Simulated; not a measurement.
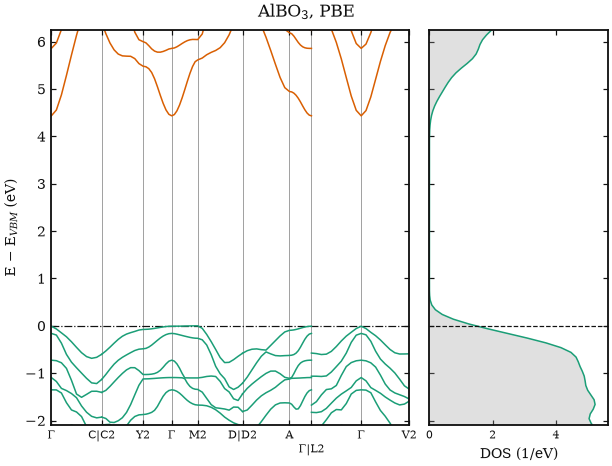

Band structure and density of states. Energies are counted from the top of the valence band. The DOS curve is built from the levels of the k mesh with Gaussians 0.55 eV wide, which also blur the band edges; ripples of that width can come from the mesh.

System: AlBO₃, space group Cm, 10 atoms in the primitive cell, relaxed with r2SCAN.

```cif
data_structure
_symmetry_space_group_name_H-M 'P 1'
_symmetry_Int_Tables_number 1
_cell_length_a 5.3607
_cell_length_b 5.3607
_cell_length_c 6.7593
_cell_angle_alpha 118.793
_cell_angle_beta 118.793
_cell_angle_gamma 30.334
_cell_volume 85.01
loop_
_atom_site_label
_atom_site_type_symbol
_atom_site_fract_x
_atom_site_fract_y
_atom_site_fract_z
_atom_site_occupancy
Al1 Al 0.69171 0.69171 0.19067 1
B1 B 0.31477 0.31477 0.82643 1
Al2 Al 0.00941 0.00941 0.70111 1
B2 B 0.96331 0.96331 0.23145 1
O1 O 0.55193 0.55193 0.27613 1
O2 O 0.40958 0.40958 0.72154 1
O3 O 0.16771 0.16771 0.67781 1
O4 O 0.89019 0.89019 0.36651 1
O5 O 0.86125 0.86125 0.98298 1
O6 O 0.14015 0.14015 0.02537 1
```

PBE, built-in PAW set, no spin polarisation, no spin-orbit coupling, 10×10×4 k mesh, 420 eV cutoff, Fermi-Dirac smearing of 0.02 eV.

**What does the band structure say about the gap?**

An insulator. The gap along this path is 4.43 eV, from the valence-band top at M2 to the conduction-band bottom at Γ; the smallest direct gap, at Γ, is only slightly larger at 4.44 eV. At Γ the top valence band lies only 0.01 eV lower.

**What are the direct gaps at Y2, M2 and Γ?**

The direct gaps are 5.56 eV at Y2, 5.62 eV at M2 and 4.44 eV at Γ.

**How many bands meet at the valence-band top?**

The top valence level at M2 is a single band, not degenerate (spin aside).

LDA, GGA and most meta-GGA functionals understate gaps. The cell is at 6 GPa in this functional. The cell was built by a generator and needn't be a form met in nature.

The PBE band structure behind this (10 atoms in its input) took 12 s of wall time on 4 threads of Arm Neoverse V2, with a peak memory of 0.5 GiB. Command: `dft run input.yaml --threads 4 --pin off --max-ram 6451MiB --backend cpu --events-out ev --progress --plain --runs-dir out`. The host was shared with other jobs. The program was a development build.
